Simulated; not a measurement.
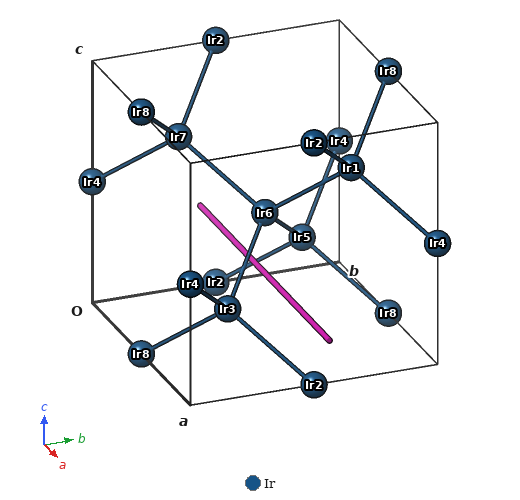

The coloured rod is the axis of a symmetry operation of the crystal. Crystal: Ir, the input geometry of an electronic-structure calculation (not necessarily at equilibrium); the starting structure was generated, so it need not be a known form of this composition. Symmetry computed with spglib at a tolerance of 0.002 Å; standard conventional cell.

a = 5.591 Å, b = 5.591 Å, c = 5.591 Å, α = 90.00°, β = 90.00°, γ = 90.00°.

| atom | x | y | z |
| --- | --- | --- | --- |
| Ir1 | 0.7500 | 0.7500 | 0.7500 |
| Ir2 | 0.0000 | 0.5000 | 0.0000 |
| Ir3 | 0.7500 | 0.2500 | 0.2500 |
| Ir4 | 0.0000 | 0.0000 | 0.5000 |
| Ir5 | 0.2500 | 0.7500 | 0.2500 |
| Ir6 | 0.5000 | 0.5000 | 0.5000 |
| Ir7 | 0.2500 | 0.2500 | 0.7500 |
| Ir8 | 0.5000 | 0.0000 | 0.0000 |

Take the operation x, y, z → x−1/4, z+1/4, −y+3/4.

Question: What kind of operation is it, and where does it lie?

Answer: It is a 4₁ screw rotation with translation (−1/4, 0, 0), about the line along [1 0 0] through (1/2, 1/2, 1/4).

Question: Onto which atom does it carry each atom (up to whole multiples of a, b and c)?

Answer: Ir1 → Ir8, Ir2 → Ir3, Ir3 → Ir6, Ir4 → Ir1, Ir5 → Ir2, Ir6 → Ir5, Ir7 → Ir4, Ir8 → Ir7.

The calculation behind this (2 atoms in its input) needed 2.1 s of wall time on 2 threads of Intel Xeon Platinum 8488C (Sapphire Rapids). The host was shared, so the time is rough. The program was a development build.
